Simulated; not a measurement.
# PbI$_{2}$: a changed input and its effect

System: PbI$_{2}$ (3 atoms in the cell).
Method of run A: DFT, r2SCAN, plane waves, PAW, no spin polarisation.

The structure was built on a prototype by a generator. The geometry comes from this level: r2scan-rvv10 (a point of a series of strains). Text and figures count atoms from 1; the logs count them from 0 in places.

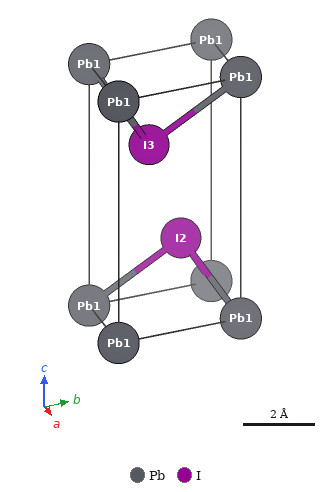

Fig. 1: The structure (ball-and-stick view of the cell of the calculation, seen slightly off an axis; atoms are numbered from 1 in the order of the input).

The input, run A:
```yaml
crystal:
  lattice:
    - [4.6393890405, 0.0, 0.0]
    - [-2.3196945202, 3.9526106907, 0.0]
    - [0.0, 0.0, 7.0475121411]
  atoms:
    - { symbol: Pb, position: [0.0, 0.0, 0.0] }
    - { symbol: I, position: [0.3350803106, 0.6701606213, 0.2641651636] }
    - { symbol: I, position: [0.6649196894, 0.3298393787, 0.7358348364] }
kpoints:
  mp_grid: { grid: [6, 6, 4] }
  band_path:
    path:
      - [0.0, 0.0, 0.0]
      - [0.5, 0.0, 0.0]
      - [0.3333333333, 0.3333333333, 0.0]
      - [0.0, 0.0, 0.5]
      - [0.5, 0.0, 0.5]
      - [0.3333333333, 0.3333333333, 0.5]
    npoints: 1
hamiltonian:
  xc: r2scan
scf:
  occupations: { method: fixed }
  n_extra_bands: 4
output:
  forces: true
  stress: true
  eigenvalues: true
```

Hardware: 4 threads of an Arm (aarch64) CPU, shared host.

Output, shortened to warnings, some set-up lines, iterations and results (run A):
```
Basis set: ecut = 500 eV, 3295 PW (Γ), exchange–correlation on 144×144×216 points (64 copies of the dense FFT grid, shifted against one another)
Symmetry: 4 space group operations
k-points: 47 of 144
Initial density: superposition of atomic densities (neutral atoms: chi_scale 0, normalization atom), corrected by the library's trained network
[...]
SCF iter   1: F=—  HF=-26979.191925 eV  |F-HF|=—  |Δ(HF+E_count)|=         —  Δρ=3.64e-3  dr2=1.67e-2  dr2_τ=2.54e-3  ethr=1.77e-3  ⟨swp⟩=5.0  Hψ=5211  notcnv=0  defer=80
SCF iter   2: F=—  HF=-26979.193830 eV  |F-HF|=—  |Δ(HF+E_count)|=   1.90e-3  Δρ=1.61e-3  dr2=3.38e-3  dr2_τ=8.46e-5  ethr=3.47e-5  ⟨swp⟩=2.2  Hψ=2455  notcnv=0  defer=94
SCF iter   3: F=—  HF=-26979.193659 eV  |F-HF|=—  |Δ(HF+E_count)|=   1.71e-4  Δρ=3.81e-4  dr2=1.97e-4  dr2_τ=1.48e-5  ethr=7.05e-6  ⟨swp⟩=2.5  Hψ=2570  notcnv=0  defer=94
SCF iter   4: F=—  HF=-26979.193690 eV  |F-HF|=—  |Δ(HF+E_count)|=   3.17e-5  Δρ=1.62e-4  dr2=2.80e-5  dr2_τ=1.08e-6  ethr=4.11e-7  ⟨swp⟩=2.0  Hψ=2448  notcnv=0  defer=94
SCF iter   5: F=—  HF=-26979.193713 eV  |F-HF|=—  |Δ(HF+E_count)|=   2.22e-5  Δρ=4.40e-5  dr2=2.61e-6  dr2_τ=1.12e-7  ethr=5.83e-8  ⟨swp⟩=3.0  Hψ=2085  notcnv=0  defer=65
SCF iter   6: F=—  HF=-26979.193714 eV  |F-HF|=—  |Δ(HF+E_count)|=   1.29e-6  Δρ=1.07e-5  dr2=1.27e-7  dr2_τ=7.95e-9  ethr=5.43e-9  ⟨swp⟩=2.4  Hψ=2249  notcnv=0  defer=67
SCF iter   7: F=-26979.193714 eV  HF=-26979.193714 eV  |F-HF|=1.00e-8  |Δ(HF+E_count)|=   9.81e-8  Δρ=2.69e-6  dr2=8.97e-9  dr2_τ=4.21e-10  ethr=2.08e-10  ⟨swp⟩=9.9  Hψ=7559  …
SCF 1 converged in 7 iterations: F = -26979.193714 eV  dr2 = 8.97e-9
NSCF: frozen V_eff on 6 k-points
SCF converged after 7 iterations
Free energy (F): -26979.193714 eV
Harris-Foulkes:  -26979.193714 eV  (|F-HF|=1.00e-8)
Internal energy: -26979.193714 eV  (E = F + TS)
E sigma→0 (E₀):  -26979.193714 eV
Fermi energy:    4.498571 eV
--- Per-component energies (eV) ---
  E_band       = -925.472834
  E_kinetic    = 662.384673
  E_local      = -5574.474799  (includes V_loc(G=0)·N_el)
  E_nonlocal   = 169.119625
  E_hartree    = 2703.426876
  E_xc         = -450.154931
  E_vxc        = -424.196688  (∫ρ·V_xc dr)
  E_paw        = -20107.430447  (= ΣΔE_a)
  E_vpaw       = -1192.094919  (= ΣTr[D̂ρ^β])
  E_aug_tail   = -0.000038  (compensation charges beyond the density's cutoff)
  E_vtau       = 26.933891  (kinetic-family band-sum trace: ∫τ·v_τ [+ j·A + Jᵃ·Aᵃ] dr)
  E_ewald      = -4383.176282
  E_core_change = 1.111608  (= ΣΔE_core)
  E_smearing   = -0.000000  (= −TS)
  E_closure    = -0.000000  (closes the sum)
  Σ components = -26979.193714   (vs F -26979.193714, Δ=0.00e0)
--- Forces (eV/Å), atoms counted from 1 ---
  atom   1  Pb    -0.00000000     0.00000000     0.00000000
  atom   2  I      0.00000000     0.00240846    -0.00463788
  atom   3  I     -0.00000000    -0.00240846     0.00463788
  max |Σ_I F_I| component: 0.00e0 eV/Å
--- Stress (GPa, compression-positive) ---
        0.256871       0.000000       0.000000
        0.000000       0.569874       0.060300
        0.000000       0.060300       0.551493
  P = ⅓ Tr σ = 0.4594 GPa (4.594 kbar)
```

For run B the input was changed thus:
```diff
-  xc: r2scan
+  xc: pbe
-  occupations: { method: fixed }
+  occupations: { method: fermi_dirac, width: 0.02 }
```

How does run B compare with run A?

The total energies belong to different methods, so their difference says nothing on which is more stable or more accurate. The gap on the mesh goes from 2.63 to 2.24 eV. The pressure goes from 0.46 to 1.01 GPa. The largest force goes from 0.005 to 0.047 eV/Å. The functional changes from r2SCAN to PBE. The SCF takes 6 iterations against 7. The default cutoff goes from 500 to 420 eV with the change. The plane waves at Γ go from 3295 to 2529.

Output, shortened to warnings, some set-up lines, iterations and results (run B):
```
Basis set: ecut = 420 eV, 2529 PW (Γ), exchange–correlation on 64×64×96 points (8 copies of the dense FFT grid, shifted against one another)
Symmetry: 4 space group operations
k-points: 47 of 144
Initial density: superposition of atomic densities (neutral atoms: chi_scale 0, normalization atom), corrected by the library's trained network
[...]
SCF iter   1: F=—  HF=-26934.214681 eV  |F-HF|=—  |Δ(HF+E_count)|=         —  Δρ=6.13e-4  dr2=3.28e-4  ethr=1.77e-3  ⟨swp⟩=8.6  Hψ=6558  notcnv=0
SCF iter   2: F=—  HF=-26934.213077 eV  |F-HF|=—  |Δ(HF+E_count)|=   1.60e-3  Δρ=4.14e-4  dr2=1.93e-4  ethr=6.84e-7  ⟨swp⟩=3.0  Hψ=3590  notcnv=0
SCF iter   3: F=—  HF=-26934.213113 eV  |F-HF|=—  |Δ(HF+E_count)|=   3.58e-5  Δρ=2.62e-4  dr2=5.72e-5  ethr=4.02e-7  ⟨swp⟩=2.5  Hψ=2456  notcnv=0
SCF iter   4: F=—  HF=-26934.213213 eV  |F-HF|=—  |Δ(HF+E_count)|=   1.00e-4  Δρ=5.49e-5  dr2=2.93e-6  ethr=1.19e-7  ⟨swp⟩=2.0  Hψ=2596  notcnv=0
SCF iter   5: F=—  HF=-26934.213217 eV  |F-HF|=—  |Δ(HF+E_count)|=   4.31e-6  Δρ=4.04e-5  dr2=1.88e-6  ethr=6.11e-9  ⟨swp⟩=2.0  Hψ=1719  notcnv=0
SCF iter   6: F=-26934.213217 eV  HF=-26934.213217 eV  |F-HF|=5.97e-10  |Δ(HF+E_count)|=   5.80e-7  Δρ=5.81e-6  dr2=3.02e-8  ethr=2.08e-10  ⟨swp⟩=5.2  Hψ=6911  notcnv=0
SCF 1 converged in 6 iterations: F = -26934.213217 eV  dr2 = 3.02e-8
NSCF: frozen V_eff on 6 k-points
SCF converged after 6 iterations
Free energy (F): -26934.213217 eV
Harris-Foulkes:  -26934.213217 eV  (|F-HF|=5.97e-10)
Internal energy: -26934.213217 eV  (E = F + TS)
E sigma→0 (E₀):  -26934.213217 eV
Fermi energy:    5.878123 eV
--- Per-component energies (eV) ---
  E_band       = -886.109902
  E_kinetic    = 663.455075
  E_local      = -5575.499112  (includes V_loc(G=0)·N_el)
  E_nonlocal   = 167.998578
  E_hartree    = 2704.692007
  E_xc         = -476.857167
  E_vxc        = -389.204092  (∫ρ·V_xc dr)
  E_paw        = -20034.826374  (= ΣΔE_a)
  E_vpaw       = -1162.235442  (= ΣTr[D̂ρ^β])
  E_aug_tail   = 0.000059  (compensation charges beyond the density's cutoff)
  E_ewald      = -4383.176282
  E_smearing   = -0.000000  (= −TS)
  E_closure    = -0.000000  (closes the sum)
  Σ components = -26934.213217   (vs F -26934.213217, Δ=0.00e0)
--- Forces (eV/Å), atoms counted from 1 ---
  atom   1  Pb     0.00000000     0.00000000     0.00000000
  atom   2  I      0.00000000     0.00432279     0.04635473
  atom   3  I     -0.00000000    -0.00432279    -0.04635473
  max |Σ_I F_I| component: 6.94e-18 eV/Å
--- Stress (GPa, compression-positive) ---
        0.833815       0.000000       0.000000
        0.000000       1.124613       0.059112
        0.000000       0.059112       1.065356
  P = ⅓ Tr σ = 1.0079 GPa (10.079 kbar)
```

The two runs side by side:

```tsv
quantity	run A	run B
outcome	converged	converged
free energy per atom (eV)	−8993.0646	−8978.0711
gap on the mesh (eV)	2.63	2.24
pressure (GPa)	0.46	1.01
largest force (eV/Å)	0.005	0.047
SCF iterations	7	6
irreducible k-points	47	47
plane waves at Γ	3295	2529
wall time (shared host)	6.7 s	3.1 s
```

For both runs: Spin–orbit coupling is left out, which matters for Pb.
